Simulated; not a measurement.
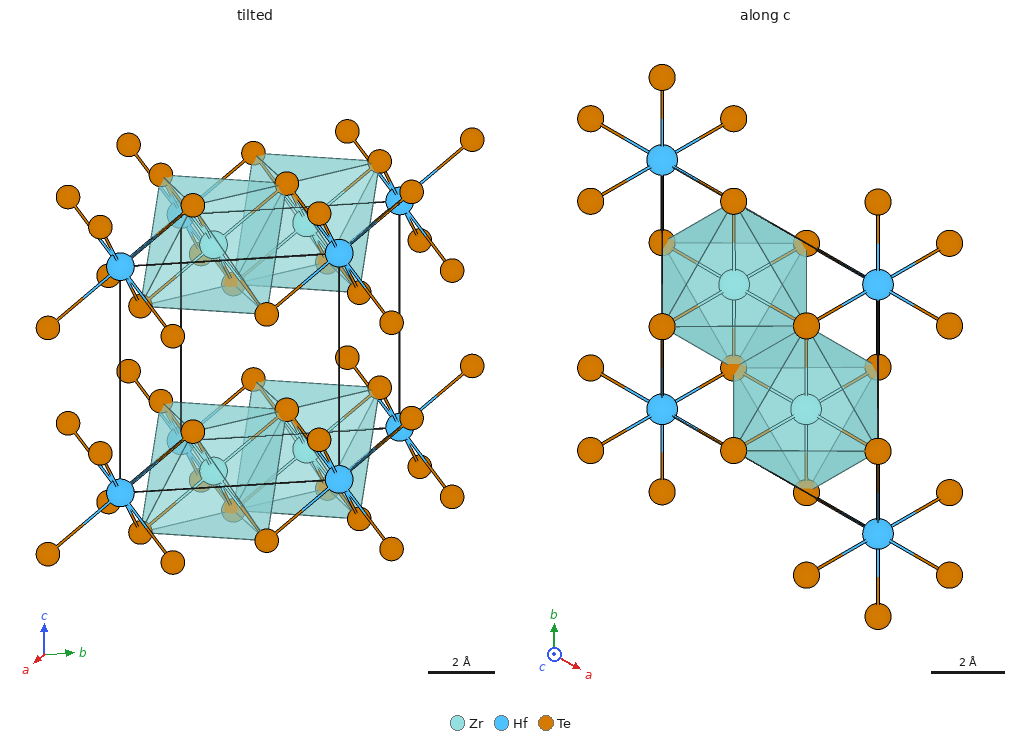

The crystal in a polyhedral representation, seen slightly off an axis and along the c axis. The parallelepiped is the conventional unit cell. Some neighbours outside the box are added. Cell: a = 6.89 Å, b = 6.89 Å, c = 7.11 Å, α = 90.00°, β = 90.00°, γ = 120.00°.

It derives from a structure type filled with these elements by a generator (whether the compound takes this form wasn't checked). Earlier steps of the study, as a rule a relaxation of our own, may have changed the cell and positions, so they can lie some per cent off the listed ones. A calculation with the program used it as input.

Question: State composition, symmetry and coordination.

Answer: Formula: HfZr2Te6. Symmetry: P-31m (No. 162), primitive hexagonal lattice. One cell contains 1 Hf, 2 Zr, 6 Te, 9 atoms in all. The polyhedra are ZrTe6 octahedra; they share edges. Each Zr atom is coordinated by six Te in an octahedral arrangement at about 2.9 Å. Hf is linked to six Te in an octahedral arrangement at about 2.9 Å. The neighbours of Te are two Zr and one Hf in a trigonal pyramidal arrangement (about 2.9 Å to Zr, 2.9 Å to Hf). The contacts within bonding distance build HfZr2Te6 layers parallel to (001).

Setup: unnamed code, DFT PBE, scalar-relativistic, plane waves, PAW; plane waves to 420 eV, a 6×6×6 grid in reciprocal space, Gaussian smearing of 0.1 eV, no spin polarisation.

Question: Predict the gap.

Answer: No gap: in this calculation bands cross the Fermi level.

Question: State the Bader charges by element.

Answer: Hf +1.68 e; Zr +1.63 e; Te -0.82 e.

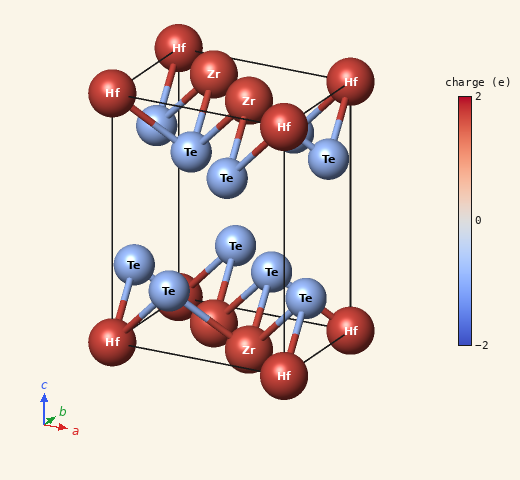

The atoms coloured by those charges. The run's cell of 9 atoms is drawn.

Question: Do the forces and the stress vanish for this geometry?

Answer: Yes. The largest force is 0.01 eV/Å. The pressure is 0.0 GPa, close to zero.

The PBE single point behind this (9 atoms in its input) took 86 s on 4 threads of Arm Neoverse V1, with a peak memory of 2.4 GiB. Launch command: `dft run input.yaml --threads 4 --pin off --max-ram 8192MiB --backend cpu --events-out ev --progress --plain --runs-dir out`. The host was shared, so the time is rough. The program was a development build.
